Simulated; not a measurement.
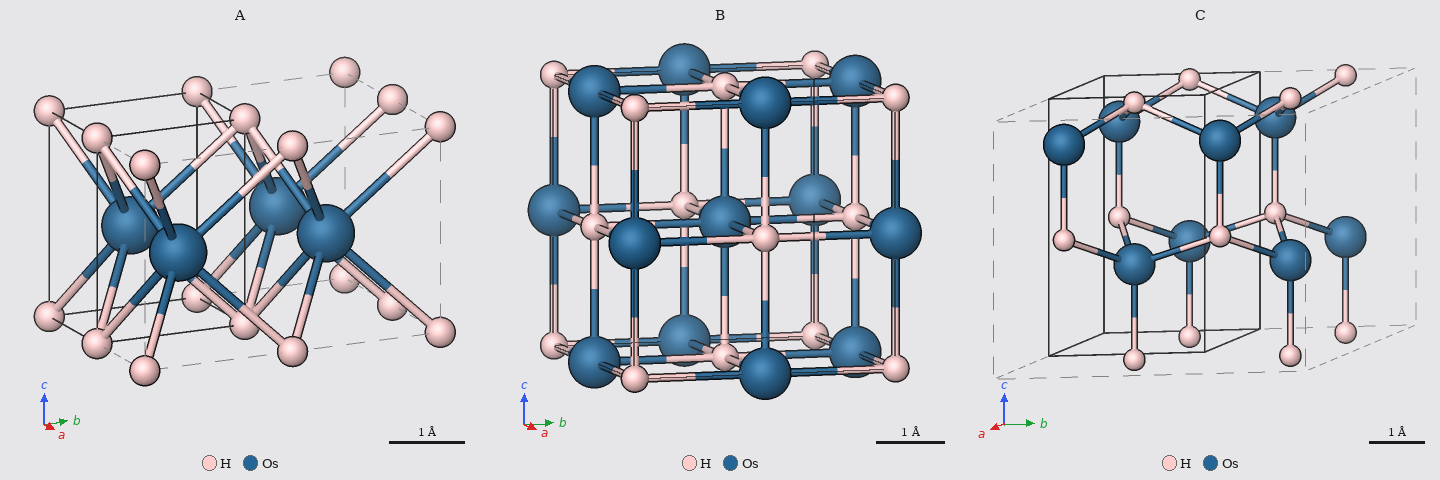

Three structures of HOs, each relaxed to rest (conventional cells in solid outline, small ones repeated, each panel with its own scale). Method: DFT PBE, scalar-relativistic, plane waves, PAW, without spin polarisation.

What are the structures shown?

Answer. A: tungsten carbide (WC) type, P-6m2; B: rock salt (NaCl type), Fm-3m; C: wurtzite, P6_3mc.

Rank them by energy, lowest first.

Answer. B, then C (+169 meV/atom) and A (+280 meV/atom), energies at zero smearing.

Collect the results in a table.

Answer.
| panel | structure | E − E(lowest) (meV/atom) | volume (Å³/atom) | gap (eV) |
| --- | --- | --- | --- | --- |
| B | Fm-3m | 0 | 8.3 | metal |
| C | P6_3mc | 169 | 8.9 | metal |
| A | P-6m2 | 280 | 8.9 | metal |

Some of these may be structure types tried for this composition rather than known phases, and the most stable form need not be among them. Gaps are taken on the k-mesh, the band path or extra points of each run.

Cost: 3 timed runs behind this (PBE cell relaxation; inputs of 2 to 4 atoms) took 17 to 81 s of wall time each, on one thread of Arm Neoverse V2. The hosts were shared, and the program was a development build.
